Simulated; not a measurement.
# H$_{11}$NO$_{4}$: molecular dynamics (part 2 of 2)

Continued. System: H$_{11}$NO$_{4}$ (disordered cell, 16 atoms in the cell). Method: DFT PBE, scalar-relativistic, plane waves, PAW, no spin polarisation; cutoff 420 eV, 1×1×1 k-mesh, Fermi–Dirac smearing of 0.05 eV. It belongs to a series of runs on one base structure; here: dynamics from the last frame of the run before.

Geometry of the input (Å; fractional positions):
```
5.2305  0.0000  0.0000
0.0000  5.2305  0.0000
0.0000  0.0000  5.2305
O  0.6831  0.8432  0.4856
H  0.8000  0.7796  0.3592
H  0.5028  0.7791  0.4253
O  0.9089  0.6135  0.9616
H  0.8788  0.7023  0.8064
H  0.7874  0.4660  0.9875
O  0.2436  0.6176  0.3848
H  0.1281  0.6152  0.2352
H  0.2052  0.4677  0.4764
O  0.5569  0.2173  0.1030
H  0.4378  0.3098  0.2019
H  0.6329  0.0882  0.2207
N  0.0634  0.2236  0.5886
H  0.1095  0.0371  0.5250
H  0.1536  0.2612  0.7606
H  -0.1372  0.2131  0.6051
```

**The program's output, continued**
```
md step    59: t =    44.25 fs  T =   575.2 K  F+E_penalty+E_count = -2830.76174712 eV  E_kin = 1.115298 eV  conserved = -2829.64671281 eV  (5 SCF iters)
md step    60: t =    45.00 fs  T =   569.0 K  F+E_penalty+E_count = -2830.74826304 eV  E_kin = 1.103254 eV  conserved = -2829.64531929 eV  (8 SCF iters)
md step    61: t =    45.75 fs  T =   561.5 K  F+E_penalty+E_count = -2830.73237954 eV  E_kin = 1.088767 eV  conserved = -2829.64396441 eV  (6 SCF iters)
md step    62: t =    46.50 fs  T =   561.3 K  F+E_penalty+E_count = -2830.73310265 eV  E_kin = 1.088388 eV  conserved = -2829.64510416 eV  (5 SCF iters)
md step    63: t =    47.25 fs  T =   561.5 K  F+E_penalty+E_count = -2830.73537759 eV  E_kin = 1.088651 eV  conserved = -2829.64715062 eV  (5 SCF iters)
md step    64: t =    48.00 fs  T =   549.8 K  F+E_penalty+E_count = -2830.71209183 eV  E_kin = 1.065977 eV  conserved = -2829.64656868 eV  (5 SCF iters)
md step    65: t =    48.75 fs  T =   530.2 K  F+E_penalty+E_count = -2830.67140884 eV  E_kin = 1.028030 eV  conserved = -2829.64385897 eV  (5 SCF iters)
md step    66: t =    49.50 fs  T =   520.2 K  F+E_penalty+E_count = -2830.65069169 eV  E_kin = 1.008661 eV  conserved = -2829.64253477 eV  (6 SCF iters)
md step    67: t =    50.25 fs  T =   528.2 K  F+E_penalty+E_count = -2830.66770390 eV  E_kin = 1.024128 eV  conserved = -2829.64410174 eV  (6 SCF iters)
SCF 400 converged in 5 iterations: F = -2830.365655 eV  dr2 = 1.29e-8
md step   399: t =   299.25 fs  T =   427.1 K  F+E_penalty+E_count = -2830.36565490 eV  E_kin = 0.828043 eV  conserved = -2829.64270267 eV  (5 SCF iters)
iter 1 solved again at ethr=3.99e-5 eV; its pass at ethr=3.10e-3 eV (dr2=1.60e-2 eV) is discarded
SCF iter   1: F=—  HF=-2830.371208 eV  |F-HF|=—  |Δ(HF+E_count)|=         —  Δρ=4.99e-3  dr2=1.68e-2  ethr=3.99e-5  ⟨swp⟩=3.0  Hψ=186  notcnv=0
preconditioner: auto → Resta (q_TF=auto, 2.206 Å⁻¹)  ε∞=2.2  [insulator: Δε(μ)=4.306 eV  Ē_g=17.659 eV  σ=0.050 eV  W_gap=1.00  n_scr=26 (ndim 8)  ℏωp=19.6 eV  f_vac=0.223  D(μ)=0.00/eV (n_scr^D=0)  ε∞_Penn≈2.2]
SCF iter   2: F=—  HF=-2830.369104 eV  |F-HF|=—  |Δ(HF+E_count)|=   2.10e-3  Δρ=2.19e-3  dr2=2.39e-3  ethr=3.99e-5  ⟨swp⟩=2.0  Hψ=68  notcnv=0
SCF iter   3: F=—  HF=-2830.369310 eV  |F-HF|=—  |Δ(HF+E_count)|=   2.06e-4  Δρ=9.48e-4  dr2=5.15e-4  ethr=5.96e-6  ⟨swp⟩=2.0  Hψ=51  notcnv=0
SCF iter   4: F=—  HF=-2830.369427 eV  |F-HF|=—  |Δ(HF+E_count)|=   1.17e-4  Δρ=1.64e-4  dr2=3.24e-5  ethr=1.29e-6  ⟨swp⟩=2.0  Hψ=56  notcnv=0
SCF iter   5: F=—  HF=-2830.369474 eV  |F-HF|=—  |Δ(HF+E_count)|=   4.66e-5  Δρ=7.44e-5  dr2=6.87e-6  ethr=8.11e-8  ⟨swp⟩=2.0  Hψ=53  notcnv=0
SCF iter   6: F=—  HF=-2830.369466 eV  |F-HF|=—  |Δ(HF+E_count)|=   7.48e-6  Δρ=2.39e-5  dr2=7.93e-7  ethr=1.72e-8  ⟨swp⟩=3.0  Hψ=59  notcnv=0
SCF iter   7: F=—  HF=-2830.369467 eV  |F-HF|=—  |Δ(HF+E_count)|=   1.23e-7  Δρ=8.86e-6  dr2=9.59e-8  ethr=1.98e-9  ⟨swp⟩=2.0  Hψ=51  notcnv=0
SCF iter   8: F=-2830.369467 eV  HF=-2830.369467 eV  |F-HF|=3.54e-10  |Δ(HF+E_count)|=   6.49e-9  Δρ=1.45e-6  dr2=2.72e-9  ethr=4.00e-11  ⟨swp⟩=5.0  Hψ=106  notcnv=0
SCF 401 converged in 8 iterations: F = -2830.369467 eV  dr2 = 2.72e-9
md step   400: t =   300.00 fs  T =   430.7 K  F+E_penalty+E_count = -2830.36946659 eV  E_kin = 0.835073 eV  conserved = -2829.64045029 eV  (8 SCF iters)
```

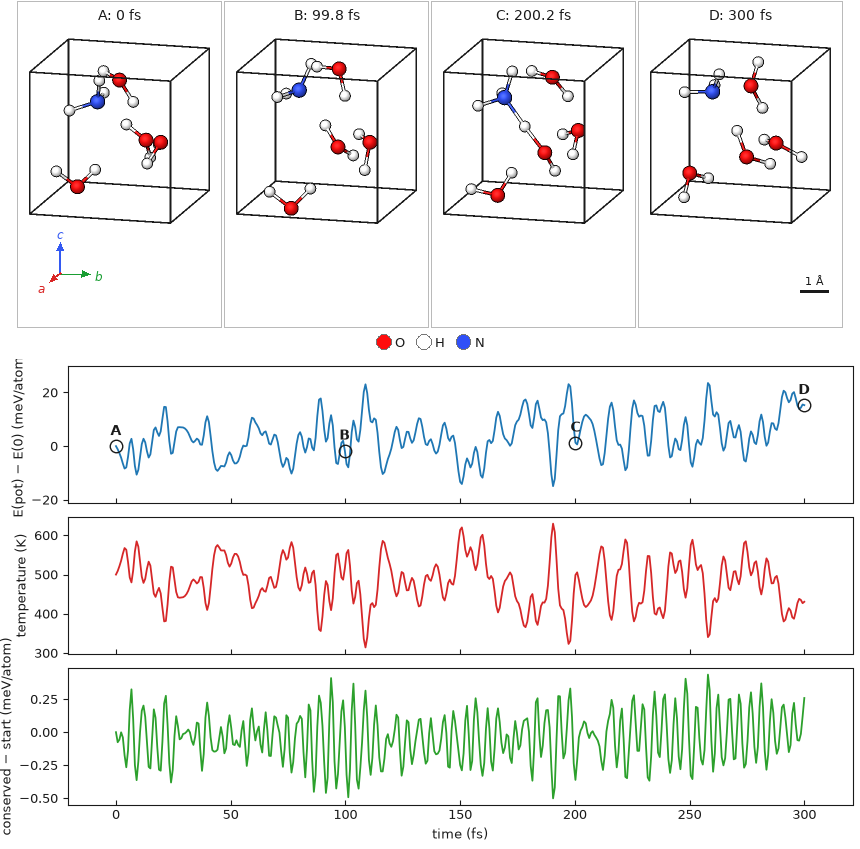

**Figure 1.** Frames of the molecular dynamics (ball-and-stick, simulation cell, seen slightly off an axis) above the curves, on which the letters mark them. The trajectory kept here has 401 frames over 300 fs. The temperature starts at 500 K, ranges from 314 to 630 K and averages 475 K over the second half. The potential energy ends 15.3 meV/atom above its first value. The conserved quantity stays within 0.94 meV/atom. With the common drift removed, the root-mean-square displacement is 1.01 Å, and H16 has moved furthest (1.92 Å).

```
SCF converged after 8 iterations
Free energy (F): -2830.369467 eV
Harris-Foulkes:  -2830.369467 eV  (|F-HF|=3.54e-10)
Internal energy: -2830.369467 eV  (E = F + TS)
E sigma→0 (E₀):  -2830.369467 eV
Fermi energy:    0.208073 eV
--- Per-component energies (eV) ---
  E_band       = -354.009713
  E_kinetic    = 984.813263
  E_local      = -2861.721281  (includes V_loc(G=0)·N_el)
  E_nonlocal   = 257.075781
  E_hartree    = 1007.144986
  E_xc         = -450.539440
  E_vxc        = -575.660557  (∫ρ·V_xc dr)
  E_paw        = -768.559912  (= ΣΔE_a)
  E_vpaw       = -172.803485  (= ΣTr[D̂ρ^β])
  E_aug_tail   = -0.003098  (compensation charges beyond the density's cutoff)
  E_ewald      = -998.579765
  E_smearing   = -0.000000  (= −TS)
  E_closure    = -0.000000  (closes the sum)
  Σ components = -2830.369467   (vs F -2830.369467, Δ=0.00e0)
--- Forces (eV/Å), atoms counted from 1 ---
  atom   1  O      0.54207876     0.84035790     0.67455722
  atom   2  H      0.30619125    -1.23181861     0.25996941
  atom   3  H     -0.76250776    -0.28000500    -0.59119218
  atom   4  O     -0.21398742     0.21798242    -0.65821709
  atom   5  H      0.36558171    -0.41708522     1.23840136
  atom   6  H      0.10380682     0.08706022    -0.34348598
  atom   7  O     -2.03923463     1.11354077     0.32477845
  atom   8  H      1.26003294    -1.75980782     0.56462498
  atom   9  H      0.20378290     0.11161710    -0.98513866
  atom  10  O      0.30084636     0.70821808    -1.56504997
  atom  11  H      0.29244072     0.23340048     0.48315659
  atom  12  H     -0.53098579    -0.03916019     0.73556592
  atom  13  N     -0.26651761    -1.55017395    -2.65797614
  atom  14  H      0.53085632     0.66834818     0.58207649
  atom  15  H     -0.05957425    -0.52948419    -0.68128532
  atom  16  H     -0.03282290     1.82701002     2.61917810
  max |Σ_I F_I| component: 3.68e-5 eV/Å
--- MD trajectory: 400 steps, t = 0.0 → 300.0 fs ---
  final state: T = 430.7 K   F+E_penalty+E_count = -2830.36946659 eV   E_kin = 0.835073 eV
  conserved energy: peak-to-peak 1.501e-2 eV (9.378e-4 eV/atom) over 300.0 fs
```

**Trajectory as extended XYZ (Å, eV, eV/Å), 6 of the 401 frames kept, from step=0 to step=400**
```
16
Lattice="5.2305 0.0000 0.0000 0.0000 5.2305 0.0000 0.0000 0.0000 5.2305" Properties=species:S:1:pos:R:3:forces:R:3 step=0 time_fs=0.0 energy=-2830.61404 temperature=500.0
O     3.5730    4.4103    2.5400   -1.8617   0.2905  -0.1769
H     4.1842    4.0779    1.8786    0.3727  -0.4926  -0.6144
H     2.6299    4.0751    2.2244    1.4339   0.0335   0.7069
O     4.7542    3.2088    5.0298    0.1301  -1.2720   2.0473
H     4.5965    3.6734    4.2177   -0.7088   0.3803  -1.1311
H     4.1187    2.4376    5.1650    0.2692   0.8120  -0.3605
O     1.2742    3.2304    2.0126    0.9471   3.2463  -2.4456
H     0.6699    3.2178    1.2300    0.3017   0.0589  -0.0826
H     1.0734    2.4463    2.4919   -1.2204  -2.5028   1.3368
O     2.9131    1.1366    0.5390    1.5297  -1.0125  -0.8674
H     2.2899    1.6202    1.0559   -0.9382   0.9086   0.9655
H     3.3103    0.4614    1.1544   -0.4636   0.5013  -0.2106
N     0.3315    1.1697    3.0785   -0.5881  -1.8230   0.1378
H     0.5728    0.1941    2.7463    0.0556   1.2388   0.7501
H     0.8033    1.3663    3.9784   -0.7409  -0.5718  -0.3521
H    -0.7174    1.1144    3.1653    1.4817   0.2043   0.2968
16
Lattice="5.2305 0.0000 0.0000 0.0000 5.2305 0.0000 0.0000 0.0000 5.2305" Properties=species:S:1:pos:R:3:forces:R:3 step=80 time_fs=60.0 energy=-2830.44947 temperature=415.8
O     3.7057    4.4414    2.4647    1.4636   0.8564   0.0262
H     4.1283    4.1878    1.6098    0.3002   0.0457   0.2031
H     2.9427    3.8756    2.4269   -1.7073  -0.7610   0.0259
O     4.5483    3.2834    5.3208    0.0867   0.6249  -0.7322
H     4.4922    3.6869    4.4090   -0.2393  -0.4302   0.6335
H     3.7925    2.6321    5.3728    0.3425  -0.1041  -0.6067
O     1.5568    2.8455    1.8485    0.2715  -0.1251   0.3381
H     1.1176    2.9134    0.9755   -0.4659   0.1210   0.7084
H     1.0891    2.0931    2.4720    0.1524   0.2673  -0.4902
O     2.6434    1.3529    0.1133    0.8279  -0.3698  -1.0331
H     2.5381    1.8129    0.9613   -0.8564   0.3324   1.1796
H     3.1219    0.5478    0.3498    0.0869  -0.3459  -0.0324
N     0.4030    1.2267    3.4748   -1.3159  -1.5507   0.7556
H     0.3880    0.1506    3.5965    1.1386   2.1284   0.2273
H     0.4766    1.7801    4.3924   -0.3052  -1.5347  -1.4427
H    -0.5898    1.2106    3.1731    0.2199   0.8455   0.2395
16
Lattice="5.2305 0.0000 0.0000 0.0000 5.2305 0.0000 0.0000 0.0000 5.2305" Properties=species:S:1:pos:R:3:forces:R:3 step=160 time_fs=120.0 energy=-2830.62910 temperature=509.6
O     3.4836    4.5465    2.7412    0.0176  -1.3537  -1.5591
H     3.8840    4.2801    1.8218   -1.0743   0.4099   1.6186
H     2.7694    3.8470    2.8636    0.7082   0.7134  -0.5965
O     4.4026    3.6329    5.3334   -0.5374  -1.1702   0.5717
H     4.5290    3.9771    4.4402   -0.0278   0.1577  -0.4604
H     3.8374    2.7720    5.1896    0.8104   0.9322   0.1715
O     1.4556    2.7259    1.7218   -1.2753  -1.5263   1.3101
H     0.6833    3.2243    1.4008    0.1005   0.2436  -0.7474
H     0.9179    2.0047    2.3167    1.5047   0.8785  -0.1109
O     2.9607    1.3810   -0.1918    0.1846  -0.7133   1.4352
H     2.4060    1.6809    0.6020    0.1367  -0.0191  -0.6103
H     3.3631    0.5112    0.1038   -0.4987   0.9921  -0.3686
N     0.5492    0.8828    3.6021    0.6732  -1.9988  -0.5382
H     1.4040    0.3323    3.8952   -0.7160   1.4502  -0.2071
H     0.0586    1.1745    4.4680    0.1890  -0.2942  -0.6993
H     0.0176    0.1016    3.1330   -0.1952   1.2979   0.7908
16
Lattice="5.2305 0.0000 0.0000 0.0000 5.2305 0.0000 0.0000 0.0000 5.2305" Properties=species:S:1:pos:R:3:forces:R:3 step=240 time_fs=180.0 energy=-2830.42214 temperature=410.1
O     2.8744    4.4034    2.8180   -1.8612  -0.2634   1.2811
H     3.5946    4.4674    2.2429    2.1343   0.2710  -1.7464
H     2.2649    3.7604    2.3207    0.5754  -0.4922   0.5492
O     4.6201    3.8197    5.1920   -0.4489  -1.0171   0.2126
H     4.1162    4.0824    4.3866   -0.0117  -0.3227   0.2582
H     4.3095    2.8639    5.3611    0.0173   1.1736  -0.3574
O     1.4198    2.5670    1.6530   -0.3275   2.4090  -1.8882
H     0.7653    3.2584    1.3139    0.4809  -1.5517   0.2113
H     1.0313    1.7598    2.1964   -0.9569   0.3705   0.9066
O     3.2251    1.4143    0.2452   -0.2539   0.3545  -0.6062
H     2.3079    1.6896    0.5311    0.6863   0.5110   0.4083
H     3.3030    0.5157    0.5559    0.2664  -0.7739   0.1401
N     0.7243    0.9323    3.2860    0.7150  -1.7209   0.9139
H     1.2673    1.3260    4.0702    0.2090  -0.0468  -0.5243
H    -0.1700    0.7790    3.7497   -0.3499  -0.2300  -0.4409
H     1.2378    0.0162    3.0785   -0.8746   1.3292   0.6821
16
Lattice="5.2305 0.0000 0.0000 0.0000 5.2305 0.0000 0.0000 0.0000 5.2305" Properties=species:S:1:pos:R:3:forces:R:3 step=320 time_fs=240.0 energy=-2830.49142 temperature=460.8
O     3.1174    4.2072    2.7439    1.4028   1.7133  -1.5028
H     3.6105    4.5882    1.9221   -1.2603  -0.9234   1.7261
H     2.4809    3.5644    2.3701   -0.5490  -0.2637  -0.4239
O     4.3878    3.7741    5.0420   -0.5705   0.3126  -0.3996
H     3.8678    4.0922    4.2335    0.6212  -0.8584   0.4809
H     3.9770    2.8906    5.2809    0.5150   0.6174  -0.3173
O     1.2261    2.7305    1.4475    1.5949  -1.6680   0.8400
H     0.5311    3.3232    1.2261   -1.3197   0.8485  -0.7652
H     0.8592    2.0011    2.0893    0.0919   0.6545   0.1172
O     3.5554    1.3800    0.6266   -0.4813   0.1657   0.2807
H     2.6201    1.6691    0.6516   -0.3239   0.2699   0.3567
H     3.5361    0.5756    0.1010    0.1972  -0.6742  -0.1418
N     0.6184    1.0358    3.4176    1.0702  -1.9854  -2.0793
H    -0.1553    1.2729    3.9885   -0.0127   0.9430   1.6702
H     0.2745    0.1182    3.0889    0.4350   0.2186  -0.2559
H     1.5584    0.7723    3.7921   -1.4107   0.6297   0.4141
16
Lattice="5.2305 0.0000 0.0000 0.0000 5.2305 0.0000 0.0000 0.0000 5.2305" Properties=species:S:1:pos:R:3:forces:R:3 step=400 time_fs=300.0 energy=-2830.36947 temperature=430.7
O     3.3197    4.3161    2.4538    0.5421   0.8404   0.6746
H     3.1413    5.2157    1.9566    0.3062  -1.2318   0.2600
H     2.6026    3.6802    2.3755   -0.7625  -0.2800  -0.5912
O     4.4417    3.6955    4.7794   -0.2140   0.2180  -0.6582
H     3.9998    3.9993    3.8875    0.3656  -0.4171   1.2384
H     3.8016    3.7885    5.5156    0.1038   0.0871  -0.3435
O     1.3609    2.6807    1.3852   -2.0392   1.1135   0.3248
H     0.6807    3.3686    1.0173    1.2600  -1.7598   0.5646
H     0.9027    2.2017    2.2109    0.2038   0.1116  -0.9851
O     3.3988    1.1298    1.1632    0.3008   0.7082  -1.5650
H     2.5905    1.5979    0.8196    0.2924   0.2334   0.4832
H     4.0577    1.1016    0.4229   -0.5310  -0.0392   0.7356
N     0.3775    1.1444    3.4609   -0.2665  -1.5502  -2.6580
H    -0.6313    0.9394    3.4598    0.5309   0.6683   0.5821
H     0.8169    0.2300    3.4903   -0.0596  -0.5295  -0.6813
H     0.8248    1.5155    4.2309   -0.0328   1.8270   2.6192
```

**Results in brief**

- outcome: finished
- mean temperature over the second half: 475 K
- trajectory: 400 steps, 300 fs
- ensemble: nvt_nose_hoover
- temperature in the input: 500.0 K
- time step: 0.75 fs
- electrons treated: 40
- potential energy (free energy of the electrons) (last step): −2830.3695 eV
- Fermi energy (last step): 0.208 eV
- largest force (length of the vector) (last step): 3.194 eV/Å
- hardware: 1 thread of AMD EPYC (Zen 5), 16 GiB of memory available, shared host
- wall time: 95 s
- peak memory: 0.35 GiB

The input asks for low accuracy. The k-point mesh may be coarse for a cell of this size, so the results may not be converged. So short a trajectory is not equilibrated.
